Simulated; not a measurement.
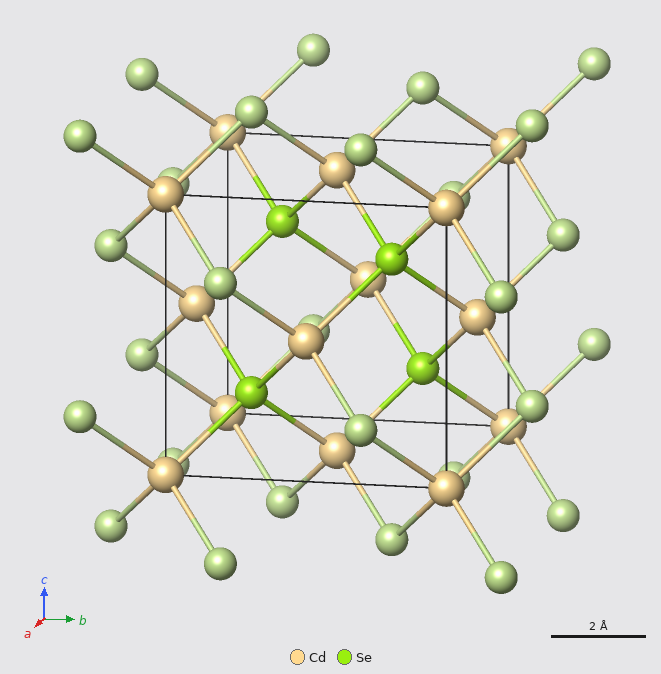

Ball-and-stick representation of a periodic structure, projected slightly off an axis. The wireframe shows the conventional unit cell. Atoms of adjacent cells appear where they bond to atoms in the box, in fainter colours.

CdSe, zinc blende (sphalerite type), space group F-43m (No. 216), a = 6.136 Å, b = 6.136 Å, c = 6.136 Å, α = 90.00°, β = 90.00°, γ = 90.00°. The cell started as a structure type filled with these elements by a generator (whether the compound takes this form wasn't checked). Earlier steps of the study, as a rule a relaxation of our own, may have changed the cell and positions, so they can lie some per cent off the listed ones. It was run through an electronic-structure code as a DFT input.

This one geometry was computed with an electronic-structure code (DFT, plane waves, PAW) at five levels of theory: HSE06, r2SCAN, PBE0, PBE and PBE with spin-orbit coupling. It was relaxed beforehand with r2SCAN.

Q: How does the band gap change with the level of theory?

A: PBE with spin-orbit coupling: a gap of 0.44 eV, direct; PBE: a gap of 0.56 eV, direct; r2SCAN: a gap of 1.04 eV, direct; HSE06: a gap of 1.48 eV, direct; PBE0: a gap of 2.08 eV, direct.

Q: Collect the results in a table.

A:
| level | cutoff (eV) | k-mesh of the run's cell | gap (eV) | pressure (GPa) |
| --- | --- | --- | --- | --- |
| HSE06 | 420 | 6×6×6 | 1.48 | 0.2 |
| r2SCAN | 500 | 8×8×8 | 1.04 | -0.1 |
| PBE0 | 420 | 6×6×6 | 2.08 | 0.1 |
| PBE | 420 | 8×8×8 | 0.56 | 1.4 |
| PBE with spin-orbit coupling | 420 | 8×8×8 | 0.44 | 1.4 |

Gaps are taken on the k-mesh, the band path or extra points of each run.

Time and hardware: 5 timed runs behind this (inputs of 2 atoms) needed 3.1 to 76 s of wall time each (median 10 s), on 2 threads of Arm Neoverse V1. Among them: PBE band structure, 3.1 s; r2SCAN single point, 5.7 s; HSE06 single point, 76 s; PBE0 single point, 76 s. The times give a sense of scale, and aren't a controlled comparison. The hosts were shared, so the times are rough. The program was a development build.
